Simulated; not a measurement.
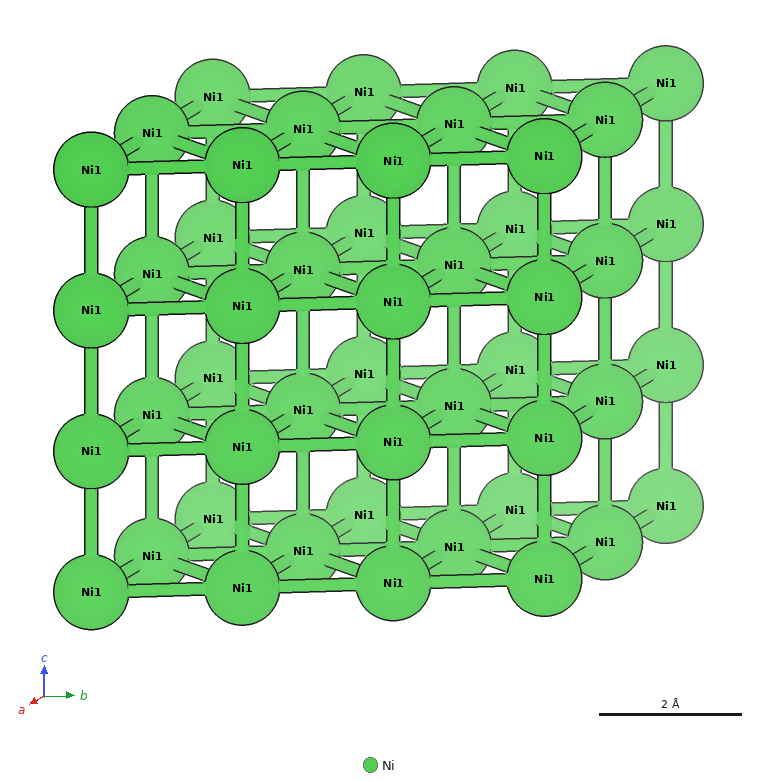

The input geometry of run 1 (ball-and-stick view of the cell of the calculation, repeated 2 × 3 × 3, seen slightly off an axis; atoms are numbered from 1 in the order of the input).

**What a change does: single-point calculation on Ni**

System: Ni (P6/mmm, 1 atom in the cell).
Method of run 1: DFT, PBE, all-electron LAPW, scalar-relativistic, spin-polarised.

Text and figures count atoms from 1; the logs count them from 0 in places.

## The input, run 1
```yaml
crystal:
  lattice:
    - [2.1531791627, 0.0, 0.0]
    - [-1.0765895813, 1.8647078538, 0.0]
    - [0.0, 0.0, 2.067139281]
  atoms:
    - { symbol: Ni, position: [0.0, 0.0, 0.0], spin: 1.0 }
magnetization:
  spin_polarized: true
kpoints:
  mp_grid: { grid: [18, 18, 17] }
scf:
  occupations: { method: fermi_dirac, width: 0.1 }
hamiltonian:
  xc: pbe
  pseudopotentials: { kind: all_electron, lapw: { basis_error: 0.001 } }
output:
  forces: true
  stress: true
  eigenvalues: true
  populations: true
```

Command:
```bash
dft run input.yaml --threads 1 --pin off --max-ram 3072MiB --backend cpu --events-out ev --progress --plain --runs-dir out
```

Hardware: 1 thread of Arm Neoverse V2, 24 GiB of memory available, shared host.

## Output, shortened to warnings, some set-up lines, iterations and results (run 1)
```
WARN: the starting moments were not kept: the SCF closed with an absolute magnetisation of 2.9e-7 μB, where they sum to 1 μB in size (1 site). That is at most 0.1 of that sum. Measured as dr2_m measures the in/out step, that magnetisation stands 6.5e-15 eV from none, at or under the dr2_threshold of 1.0e-7 eV: it is no larger than a step whose dr2_m would equal this threshold. The system may hold …
Basis set: ecut = 476.33897210433423 eV, 199 PW (Γ), exchange–correlation at level 2
Symmetry: 24 space group operations
k-points: 333 of 5508
Initial density: superposition of atomic densities (chi_scale 0.1, normalization cell)
[...]
SCF iter   1: F=—  HF=-41381.423389 eV  |F-HF|=—  |Δ(HF+E_count)|=         —  Δρ=5.21e-2 (↑4.65e-2 ↓5.21e-2)  dr2=1.71e-2  dr2_m=1.81e-1  M=0.332 μB ∫|m|=0.338 μB  β_m=0.30  …
SCF iter   2: F=—  HF=-41381.427362 eV  |F-HF|=—  |Δ(HF+E_count)|=   3.97e-3  Δρ=4.12e-2 (↑3.67e-2 ↓4.12e-2)  dr2=1.11e-2  dr2_m=1.13e-1  M=0.276 μB ∫|m|=0.283 μB  β_m=0.54  …
SCF iter   3: F=—  HF=-41381.419723 eV  |F-HF|=—  |Δ(HF+E_count)|=   7.64e-3  Δρ=6.94e-3 (↑5.73e-3 ↓6.94e-3)  dr2=5.65e-4  dr2_m=2.93e-3  M=0.086 μB ∫|m|=0.096 μB  β_m=0.76  …
SCF iter   4: F=—  HF=-41381.419931 eV  |F-HF|=—  |Δ(HF+E_count)|=         —  Δρ=1.49e-3 (↑1.49e-3 ↓6.75e-4)  dr2=2.93e-5  dr2_m=8.51e-5  M=0.028 μB ∫|m|=0.035 μB  β_m=0.84  …
SCF iter   5: F=—  HF=-41381.420200 eV  |F-HF|=—  |Δ(HF+E_count)|=   2.69e-4  Δρ=1.22e-3 (↑2.86e-4 ↓1.22e-3)  dr2=6.85e-5  dr2_m=3.09e-5  M=0.015 μB ∫|m|=0.019 μB  β_m=0.69  …
SCF iter   6: F=—  HF=-41381.419924 eV  |F-HF|=—  |Δ(HF+E_count)|=   2.76e-4  Δρ=1.72e-4 (↑1.48e-4 ↓1.72e-4)  dr2=1.35e-6  dr2_m=1.32e-6  M=0.000 μB ∫|m|=0.001 μB  β_m=0.79  …
SCF iter   7: F=—  HF=-41381.419931 eV  |F-HF|=—  |Δ(HF+E_count)|=   6.63e-6  Δρ=4.09e-5 (↑3.43e-5 ↓4.09e-5)  dr2=6.44e-8  dr2_m=6.39e-8  M=0.001 μB ∫|m|=0.001 μB  β_m=0.79  …
SCF iter   8: F=—  HF=-41381.419932 eV  |F-HF|=—  |Δ(HF+E_count)|=   8.21e-7  Δρ=1.03e-5 (↑8.21e-6 ↓1.03e-5)  dr2=6.06e-10  dr2_m=5.85e-9  M=0.000 μB ∫|m|=0.000 μB  β_m=0.90  …
SCF iter   9: F=—  HF=-41381.419932 eV  |F-HF|=—  |Δ(HF+E_count)|=   4.98e-8  Δρ=1.31e-6 (↑1.31e-6 ↓1.08e-6)  dr2=2.54e-10  dr2_m=3.13e-11  M=0.000 μB ∫|m|=0.000 μB  β_m=0.92 …
SCF iter  10: F=—  HF=-41381.419932 eV  |F-HF|=—  |Δ(HF+E_count)|=   1.49e-9  Δρ=1.94e-7 (↑1.94e-7 ↓1.41e-7)  dr2=4.62e-13  dr2_m=1.98e-12  M=0.000 μB ∫|m|=0.000 μB  β_m=0.96 …
SCF iter  11: F=-41381.419932 eV  HF=-41381.419932 eV  |F-HF|=7.28e-12  |Δ(HF+E_count)|=  8.00e-11  Δρ=3.28e-8 (↑2.29e-8 ↓3.28e-8)  dr2=5.16e-14  dr2_m=3.54e-14  M=0.000 μB …
SCF 1 converged in 11 iterations: F = -41381.419932 eV  dr2 = 5.16e-14
WARN: the starting moments were not kept: the SCF closed with an absolute magnetisation of 2.9e-7 μB, where they sum to 1 μB in size (1 site). That is at most 0.1 of that sum. Measured as dr2_m measures the in/out step, that magnetisation stands 6.5e-15 eV from none, at or under the dr2_threshold …
SCF converged after 11 iterations
Magnetization: 0.0000 μB (9.0000 up, 9.0000 down)
Absolute magnetization: 0.0000 μB (∫|ρ↑−ρ↓|)
Spin contamination: 0.0000 ħ² per cell (⟨S²⟩ above its minimum at these occupations)
Per-site moments (μB) at R_I (Å): [(8.986634725260956e-8, 1.033569625098611)]
Free energy (F): -41381.419932 eV
Harris-Foulkes:  -41381.419932 eV  (|F-HF|=7.28e-12)
Internal energy: -41381.375801 eV  (E = F + TS)
E sigma→0 (E₀):  -41381.397867 eV
Entropy (-TS):   -0.044131 eV (-44.131 meV/atom)
Fermi energy:    25.409398 eV
--- Per-component energies (eV) ---
  E_band       = -166.320818
  E_kinetic    = 42064.948335
  E_xc         = -1734.730957
  E_electrostatic = -81711.593179  (all electrons and nuclei)
  E_smearing   = -0.044131  (= −TS)
  E_closure    = 0.000000  (closes the sum)
  E_atoms      = -41375.755904  (free atoms, spherical and without spin; not in F)
  Σ components = -41381.419932   (vs F -41381.419932, Δ=0.00e0)
[...]
```

The input of run 2 differs as follows (lines with − go, lines with + come):
```diff
-  pseudopotentials: { kind: all_electron, lapw: { basis_error: 0.001 } }
+  pseudopotentials: { kind: paw }
+  write_density: true
+  write_potential: true
+  elf: true
+  volumetric_format: npy
```

How does run 2 compare with run 1?

The total energies belong to different models, so their difference says nothing on which is more stable or more accurate. The pressure goes from 135.85 to 135.50 GPa. The SCF takes 12 iterations against 11. The plane waves at Γ go from 199 to 151. On the same kind of shared host run 2 took about 0.18 times as long.

## Output, shortened to warnings, some set-up lines, iterations and results (run 2)
```
WARN: the starting moments were not kept: the SCF closed with an absolute magnetisation of 3.2e-6 μB, where they sum to 1 μB in size (1 site). That is at most 0.1 of that sum. Measured as dr2_m measures the in/out step, that magnetisation stands 2.8e-11 eV from none, at or under the dr2_threshold of 1.0e-7 eV: it is no larger than a step whose dr2_m would equal this threshold. The system may hold …
Basis set: ecut = 420 eV, 151 PW (Γ), exchange–correlation on 30×30×30 points (8 copies of the dense FFT grid, shifted against one another)
Symmetry: 24 space group operations
k-points: 333 of 5508
Initial density: superposition of atomic densities (chi_scale 0.1, normalization cell)
[...]
SCF iter   1: F=—  HF=-5836.253434 eV  |F-HF|=—  |Δ(HF+E_count)|=         —  Δρ=1.73e-1 (↑1.73e-1 ↓4.63e-2)  dr2=1.18e0  dr2_m=6.91e-1  M=0.367 μB ∫|m|=0.375 μB  β_m=0.30  …
SCF iter   2: F=—  HF=-5836.365009 eV  |F-HF|=—  |Δ(HF+E_count)|=   1.12e-1  Δρ=8.66e-2 (↑6.30e-2 ↓8.66e-2)  dr2=3.29e-2  dr2_m=3.99e-1  M=0.334 μB ∫|m|=0.341 μB  β_m=0.38  …
SCF iter   3: F=—  HF=-5837.253549 eV  |F-HF|=—  |Δ(HF+E_count)|=   8.89e-1  Δρ=6.78e-2 (↑5.02e-2 ↓6.78e-2)  dr2=1.58e-2  dr2_m=2.57e-1  M=0.265 μB ∫|m|=0.272 μB  β_m=0.19  …
SCF iter   4: F=—  HF=-5837.763259 eV  |F-HF|=—  |Δ(HF+E_count)|=   5.10e-1  Δρ=5.32e-2 (↑4.08e-2 ↓5.32e-2)  dr2=7.75e-3  dr2_m=1.65e-1  M=0.199 μB ∫|m|=0.205 μB  β_m=0.38  …
SCF iter   5: F=—  HF=-5838.267112 eV  |F-HF|=—  |Δ(HF+E_count)|=   5.04e-1  Δρ=2.24e-2 (↑2.24e-2 ↓1.04e-2)  dr2=7.43e-3  dr2_m=1.97e-2  M=0.057 μB ∫|m|=0.060 μB  β_m=0.64  …
SCF iter   6: F=—  HF=-5838.280040 eV  |F-HF|=—  |Δ(HF+E_count)|=   1.29e-2  Δρ=5.57e-3 (↑5.12e-3 ↓5.57e-3)  dr2=4.87e-3  dr2_m=3.26e-5  M=-0.001 μB ∫|m|=0.002 μB  β_m=0.82  …
SCF iter   7: F=—  HF=-5838.283923 eV  |F-HF|=—  |Δ(HF+E_count)|=   3.88e-3  Δρ=1.75e-3 (↑1.75e-3 ↓7.93e-4)  dr2=5.55e-5  dr2_m=1.14e-4  M=0.005 μB ∫|m|=0.006 μB  β_m=0.85  …
SCF iter   8: F=—  HF=-5838.283930 eV  |F-HF|=—  |Δ(HF+E_count)|=   6.80e-6  Δρ=5.94e-4 (↑5.94e-4 ↓2.75e-4)  dr2=3.52e-5  dr2_m=2.08e-6  M=0.001 μB ∫|m|=0.001 μB  β_m=0.91  …
SCF iter   9: F=—  HF=-5838.283971 eV  |F-HF|=—  |Δ(HF+E_count)|=   4.06e-5  Δρ=1.19e-4 (↑1.19e-4 ↓5.07e-5)  dr2=1.19e-6  dr2_m=1.34e-7  M=0.000 μB ∫|m|=0.000 μB  β_m=0.95  …
SCF iter  10: F=—  HF=-5838.283972 eV  |F-HF|=—  |Δ(HF+E_count)|=   1.10e-6  Δρ=1.47e-5 (↑1.47e-5 ↓9.56e-6)  dr2=2.16e-8  dr2_m=1.42e-9  M=-0.000 μB ∫|m|=0.000 μB  β_m=0.98  …
SCF iter  11: F=—  HF=-5838.283972 eV  |F-HF|=—  |Δ(HF+E_count)|=   2.94e-9  Δρ=3.02e-6 (↑1.25e-6 ↓3.02e-6)  dr2=6.36e-10  dr2_m=6.15e-11  M=-0.000 μB ∫|m|=0.000 μB  β_m=0.93 …
SCF iter  12: F=-5838.283972 eV  HF=-5838.283972 eV  |F-HF|=2.89e-10  |Δ(HF+E_count)|=  2.27e-11  Δρ=1.68e-6 (↑1.39e-6 ↓1.68e-6)  dr2=3.96e-10  dr2_m=3.16e-12  M=0.000 μB …
SCF 1 converged in 12 iterations: F = -5838.283972 eV  dr2 = 3.96e-10
WARN: the starting moments were not kept: the SCF closed with an absolute magnetisation of 3.2e-6 μB, where they sum to 1 μB in size (1 site). That is at most 0.1 of that sum. Measured as dr2_m measures the in/out step, that magnetisation stands 2.8e-11 eV from none, at or under the dr2_threshold …
SCF converged after 12 iterations
Magnetization: 0.0000 μB (9.0000 up, 9.0000 down)
Absolute magnetization: 0.0000 μB (∫|ρ↑−ρ↓|, with the PAW one-centre terms)
Spin contamination: 0.0000 ħ² per cell (⟨S²⟩ above its minimum at these occupations)
Per-site moments (μB) at R_I (Å): [(3.125094418677366e-6, 0.8526949534125)]
Free energy (F): -5838.283972 eV
Harris-Foulkes:  -5838.283972 eV  (|F-HF|=2.89e-10)
Internal energy: -5838.239711 eV  (E = F + TS)
E sigma→0 (E₀):  -5838.261842 eV
Entropy (-TS):   -0.044261 eV (-44.261 meV/atom)
Fermi energy:    25.253060 eV
--- Per-component energies (eV) ---
  E_band       = -169.155268
  E_kinetic    = 291.301562
  E_local      = -3050.166139  (includes V_loc(G=0)·N_el)
  E_nonlocal   = 638.099592
  E_hartree    = 1295.657945
  E_xc         = -87.884021
  E_vxc        = -113.541566  (∫ρ·V_xc dr)
  E_paw        = -1630.476536  (= ΣΔE_a)
  E_vpaw       = -526.163785  (= ΣTr[D̂ρ^β])
[...]
```

## The two runs side by side

| quantity | run 1 | run 2 |
| --- | --- | --- |
| outcome | converged | converged |
| free energy per atom (eV) | −41381.4199 | −5838.2840 |
| energy per atom, smearing taken to zero (eV) | −41381.3979 | −5838.2618 |
| net moment of the cell (μB) | 0.00 | 0.00 |
| absolute moment of the cell (μB) | 0.00 | 0.00 |
| pressure (GPa) | 135.85 | 135.50 |
| largest force (eV/Å) | 0.000 | 0.000 |
| SCF iterations | 11 | 12 |
| irreducible k-points | 333 | 333 |
| plane waves at Γ | 199 | 151 |
| wall time (shared host) | 57 s | 10 s |

For both runs: Warnings: starting moments were lost or changed. The cell is under a pressure of 136 GPa at this level, so it is not at its volume of zero pressure.
